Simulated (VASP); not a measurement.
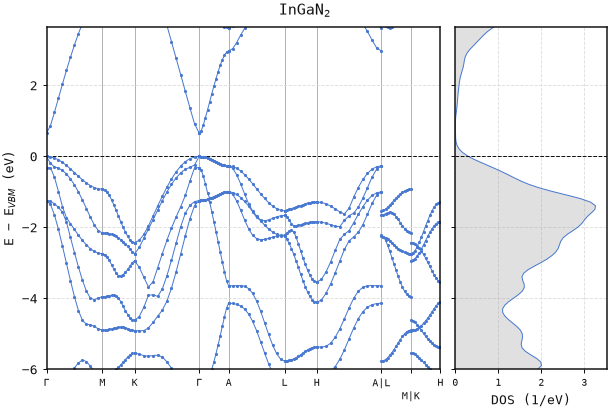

Band structure and density of states. Energies are counted from the top of the valence band. The DOS curve is built from the levels of the k mesh with Gaussians 0.55 eV wide, which also blur the band edges; ripples of that width can come from the mesh.

What lattice type does the k path imply?

A hexagonal (primitive) lattice: the path Γ–M–K–Γ–A–L–H–A|L–M|K–H runs through the special points of its Brillouin zone.

System: InGaN₂, space group P3m1, 4 atoms in the cell; a = 3.365 Å, c = 5.510 Å (hexagonal axes).

Level of theory: r2SCAN, VASP PAW PBE potentials, release 64 (In_d, Ga_d, N), no spin polarisation, no spin-orbit coupling, 11×11×6 k mesh, 520 eV cutoff, Gaussian smearing of 0.02 eV; code VASP 6.6.1.

Read off the fundamental gap and say whether it is direct.

A semiconductor. The gap along this path is 0.66 eV and direct: both edges lie at Γ.

What are the direct gaps at Γ and A?

The direct gaps are 0.66 eV at Γ and 3.24 eV at A.

How many bands meet at the valence-band top?

Two bands meet at the valence-band top at Γ: it is doubly degenerate (spin aside).

The PAW data sets were made with another functional. LDA, GGA and most meta-GGA functionals understate gaps. The cell was built from a prototype, and whether it is the stable form of this composition wasn't checked.

Time and hardware: the r2SCAN band structure behind this (4 atoms in its input) took 6.1 min of wall time on one MPI rank of Intel Xeon 6975P-C (Granite Rapids). Command: `mpirun -np 1 vasp_std > vasp.out`. The host was shared, so the time is rough.
